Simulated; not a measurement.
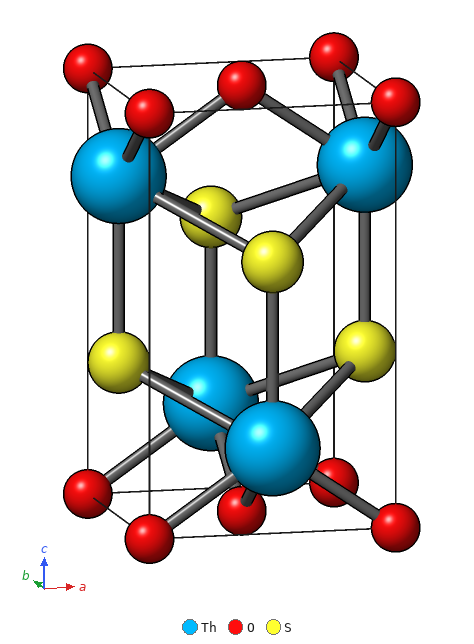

Drawn in the ball-and-stick manner and seen slightly off an axis. The parallelepiped is the conventional unit cell.

Bond cut-offs: O–Th up to 3.03 Å, S–Th up to 3.74 Å (cut-off distances).

**Count the atoms and give the formula.**

ThSO. The cell holds 2 Th, 2 S, 2 O, counting shared atoms by their share.

**What are the crystal system and the lattice centring?**

Primitive tetragonal.

**Name the space group.**

P4/nmm (No. 129), with Th on 2c, O on 2a and S on 2c.

**Name the structure type.**

PbFCl type.

**What kind of network do the bonds form?**

The bonds build a three-dimensional framework.

It goes back to a structure type known for this compound. It was relaxed at fixed volume with the program, DFT PBE, scalar-relativistic, plane waves, PAW.

Timing: the PBE fixed-volume relaxation behind this (6 atoms in its input) took 3.1 s of wall time on 4 threads of Arm Neoverse V2, with a peak memory of 0.47 GiB. The host was shared, and the program was a development build.
